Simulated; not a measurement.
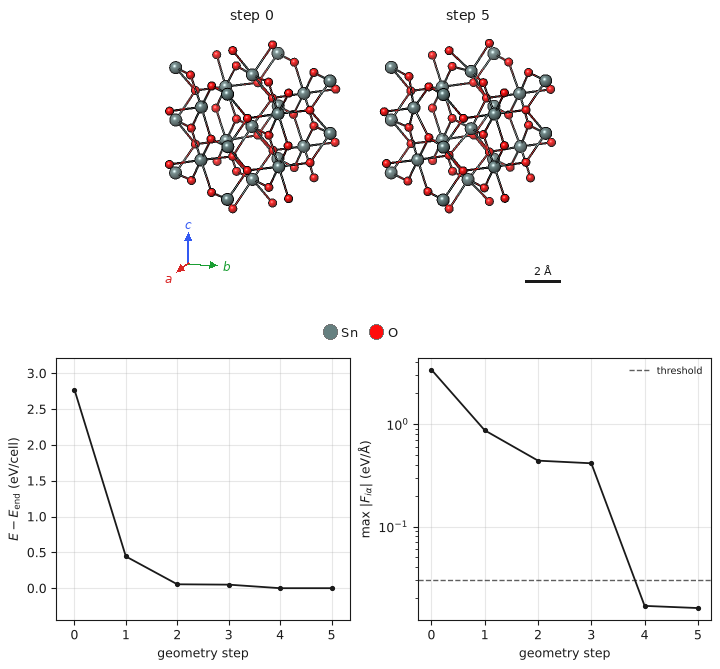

First and last geometry of a relaxation of a defect cell of composition Sn24O47 (cell charge +2), with the history of the run. Style: ball-and-stick. Shown: the atoms within 5.8 Å of the atom that moves most (axes of the cell of the calculation (origin shifted)), slightly off an axis.

These are results of DFT, PBEsol, PAW, plane waves, not measurements. Set-up: plane-wave cutoff 420 eV; k-point mesh 1 × 1 × 1; mesh shifted by (0.25, 0.25, 0.25); no spin polarisation; atoms relaxed in a fixed cell; force threshold 0.03 eV/Å; at most 80 steps.

Question: What do the curves and the structures tell?

Answer: It converged. Over 5 geometry steps the energy falls by 2.772 eV per cell of the calculation. Largest force component: 3.4 eV/Å at the start, 0.016 eV/Å at the end. A Sn atom moves most: 0.27 Å along [−1 1 −1]. By element the largest moves are Sn 0.27 Å, O 0.17 Å. The cell stays as it was. Near-neighbour distances that change, for instance: O–Sn 2.131 → 1.969 Å, O–Sn 2.085 → 1.956 Å, O–Sn 2.068 → 2.188 Å, O–Sn 2.015 → 2.099 Å. Bond angles that change, for instance: Sn–O–Sn 99.3° → 120.2°, O–Sn–O 178.9° → 161.6°, O–Sn–O 177.8° → 161.5°. The run took 5.5 s on 1 × NVIDIA GB200 with 8 threads of Arm Neoverse-V2, peak memory 1.9 GiB.

Limits of the set-up: the cell is charged, on a uniform background, and energies carry no finite-size correction.
